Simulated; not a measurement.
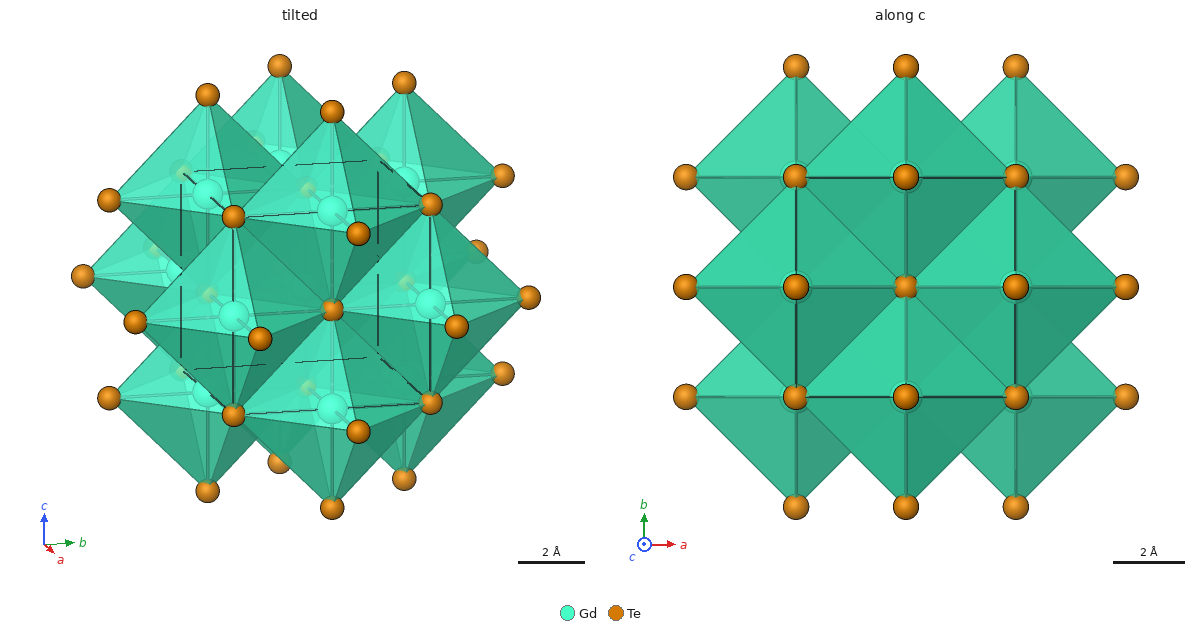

Shown here is a polyhedral view of the crystal, taken slightly off an axis and along the c axis. Thin lines show the conventional unit cell, with boundary atoms drawn in all their periodic places. Some neighbours outside the box are added.

GdTe, rock salt (NaCl type), space group Fm-3m (No. 225), a = 6.238 Å, b = 6.238 Å, c = 6.238 Å, α = 90.00°, β = 90.00°, γ = 90.00°. Origin of the cell: a structure type filled with these elements by a generator (whether the compound takes this form wasn't checked). Earlier steps of the study may have refined or changed the cell and positions. The program was used for an electronic-structure calculation on it.

This one geometry was computed with an electronic-structure code (DFT, plane waves, PAW) at three levels of theory: PBE+U (U_eff = 6.00 eV on Gd f), PBE+U (U_eff = 5.00 eV on Gd f) and PBE+U (U_eff = 3.00 eV on Gd f).

**How does the band gap change with the level of theory?**

All levels give a metal.

**Collect the results in a table.**

| level | cutoff (eV) | k-mesh of the run's cell | gap (eV) | pressure (GPa) | absolute moment (μB/atom) |
| --- | --- | --- | --- | --- | --- |
| PBE+U (U_eff = 6.00 eV on Gd f) | 420 | 8×8×4 | metal | 0.0 | 3.76 |
| PBE+U (U_eff = 5.00 eV on Gd f) | 420 | 8×8×4 | metal | -0.1 | 3.75 |
| PBE+U (U_eff = 3.00 eV on Gd f) | 420 | 8×8×4 | metal | -0.1 | 3.71 |

Gaps are taken on the k-mesh, the band path or extra points of each run.

Run times: 3 timed runs behind this (inputs of 4 atoms) needed 19 to 96 s of wall time each, on 2 threads of Arm Neoverse V1. Launch command: `dft run input.yaml --threads 2 --pin off --max-ram 2662MiB --backend cpu --events-out ev --progress --plain --runs-dir out`. The hosts were shared, so the times are rough. The program was a development build.
